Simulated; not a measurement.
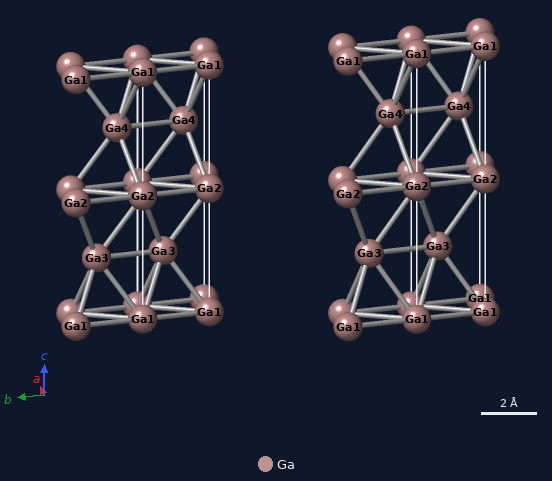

Two geometries of a crystal of Ga (a generated structure, set up in P6_3/mmc), drawn at one scale. One is the start of a relaxation, the other its converged end. A ball-and-stick model of the cell of the calculation, repeated 1 × 2 × 1 with one cell outlined, seen from a free direction.

These are results of DFT, LDA (PW92), plane waves (420 eV) with PAW, scalar-relativistic, not measurements. Set-up: plane-wave cutoff 420 eV; k-point mesh 12 × 12 × 4; occupations fermi dirac; smearing width 0.1 eV; no spin polarisation; cell and atoms relaxed; force threshold 0.01 eV/Å; at most 60 steps.

> Which one is relaxed?

The left one is the relaxed one. Phase: dhcp. After 9 accepted moves (10 points after the start) the energy has fallen by 54.5 meV per atom. All forces vanish by symmetry, so only the cell relaxes. Pressure: −6.25 GPa at the start and 0.00 GPa at the end. At 1 point the geometry stayed and the basis and grid were re-selected for the new cell (energy shift of 0.4 meV per atom at most each time). No atom moves by more than 0.005 Å relative to the cell. The drawn cell changes as follows: a = b 3.026 → 2.939 Å (−2.9 %), c 9.883 → 9.180 Å (−7.1 %); the volume changes by −12.4 %. Among the contacts that change: Ga1–Ga3 3.026 → 2.854 Å, Ga1–Ga1 3.026 → 2.939 Å. The space group stays P6_3/mmc (No. 194). The program noted that a PAW file was made for another functional than the run's. The run took 40 s on 2 threads of Arm Neoverse V2, on a shared host, peak memory 0.41 GiB.
